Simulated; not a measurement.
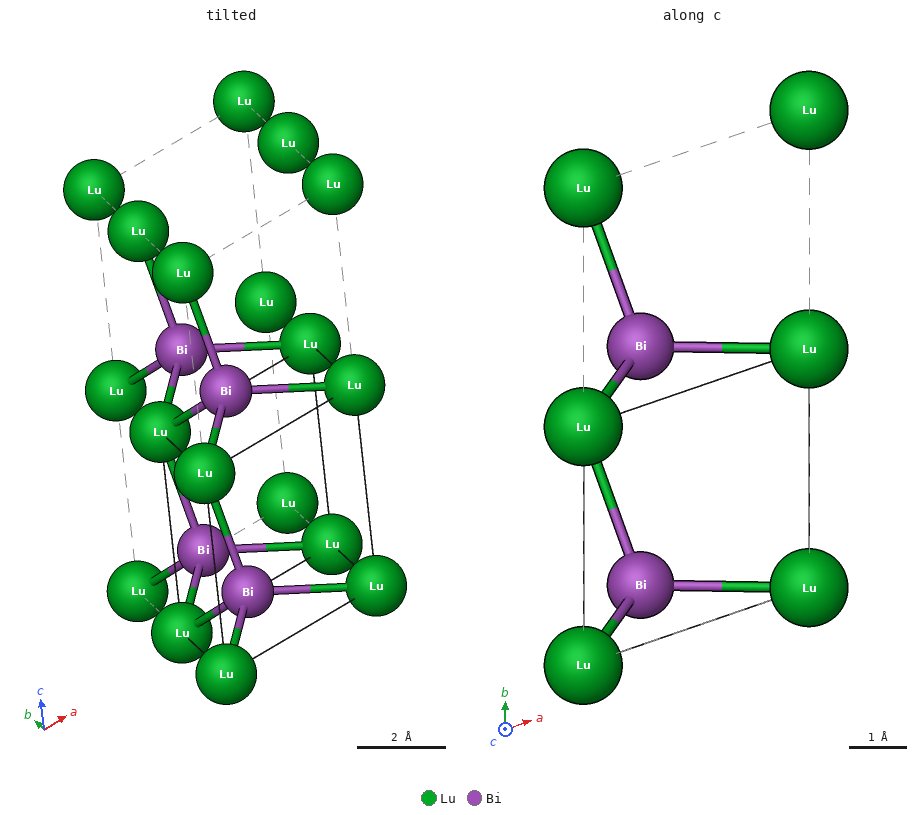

An orthographic ball-and-stick view of the structure, slightly off an axis and along the c axis. 1×2×2 cells are drawn; the solid outline is the simulation cell.

Input deck:
```yaml
crystal:
  lattice:
    - [-0.0304687351, 3.4623562599, 3.4623562599]
    - [3.4623562599, -0.0304687351, 3.4623562599]
    - [3.4318875248, 3.4318875248, 0.0]
  atoms:
    - { symbol: Lu, position: [-0.0019831691, -0.0019831691, 0.0019831691] }
    - { symbol: Bi, position: [0.2519831691, 0.2519831691, 0.2480168309] }
kpoints:
  mp_grid: { grid: [6, 6, 6] }
  band_path:
    path:
      - [0.0, 0.0, 0.0]
      - [-0.5, -0.5, 0.0]
      - [-0.375, -0.375, 0.25]
      - [-0.375, 0.0, 0.375]
      - [0.0, 0.0, 0.5]
      - [-0.5, -0.25, 0.25]
    npoints: 1
hamiltonian:
  xc: r2scan
scf:
  occupations: { method: fixed }
  n_extra_bands: 4
output:
  forces: true
  stress: true
  eigenvalues: true
```
Run as:
```sh
dft run input.yaml --threads 4 --pin off --max-ram 3686MiB --backend cpu --events-out ev --progress --plain --runs-dir out
```

The calculation used an electronic-structure code, DFT, r2SCAN, plane waves, PAW, with cutoff 500 eV, a 6×6×6 grid in reciprocal space, no spin polarisation.

What does the calculation say: metal or gapped?

A semiconductor at this level, with a gap of 1.75 eV, direct.

Would the cell expand or shrink if it could?

The computed pressure is 0.0 GPa, close to zero.

The initial geometry was a structure type filled with these elements by a generator (whether the compound takes this form wasn't checked). The cell was then strained or its atoms displaced on purpose. A calculation with the program used it as input.

Cost: the r2SCAN single point behind this (2 atoms in its input) took 13 s of wall time on 4 threads (processor not recorded). The program was a development build.
